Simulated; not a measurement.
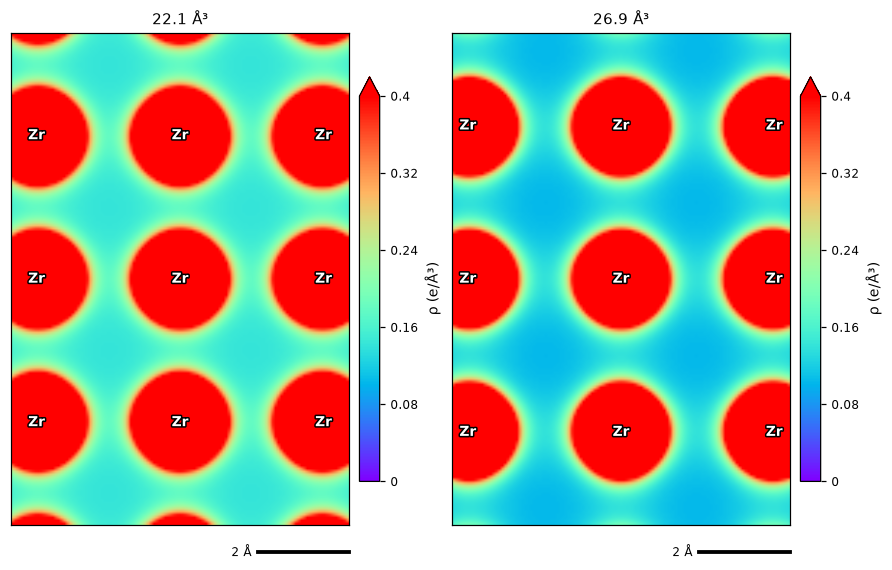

Zr. The valence pseudo-density of cells scaled evenly to different volumes (given per atom above each panel), on the (110) plane of each (indices in the axes of the cell below), at one length scale and on one colour scale.

A generated structure, not necessarily the stable one.

Method: DFT, BLYP, plane waves (420 eV) with PAW, scalar-relativistic.

The largest cell:

```yaml
crystal:
  lattice:
    - [0.00000, 2.37821, 2.37821]
    - [2.37821, 0.00000, 2.37821]
    - [2.37821, 2.37821, 0.00000]
  atoms:
    - { symbol: Zr, position: [0.00000, 0.00000, 0.00000] }
```

| volume (Å³/atom) | Zr–Zr contact in the plane (Å) | ρ at its midpoint (e/Å³) | pressure (GPa) | 
| --- | --- | --- | --- |
| 22.10 | 3.150 | 0.178 | 8.3 | 
| 24.02 | 3.239 | ? | ? | 
| 26.90 | 3.363 | 0.139 | −7.8 | 

What values belong in the row with question marks?

Answer. Over the known rows ln ρ falls by 1.16 per Å of Zr–Zr distance (the line through the two), which gives 0.161 e/Å³ at 3.239 Å; the calculation gives 0.160 e/Å³. For the pressure, a straight line in volume between the neighbouring rows gives 1.9 GPa; the calculation gives 0.2, lower because pressure rises ever faster on compression.

Cost: 3 timed runs behind this (BLYP equation of state) took 1.3 to 1.4 s of wall time each, on 2 threads (processor not recorded). The program was a development build.
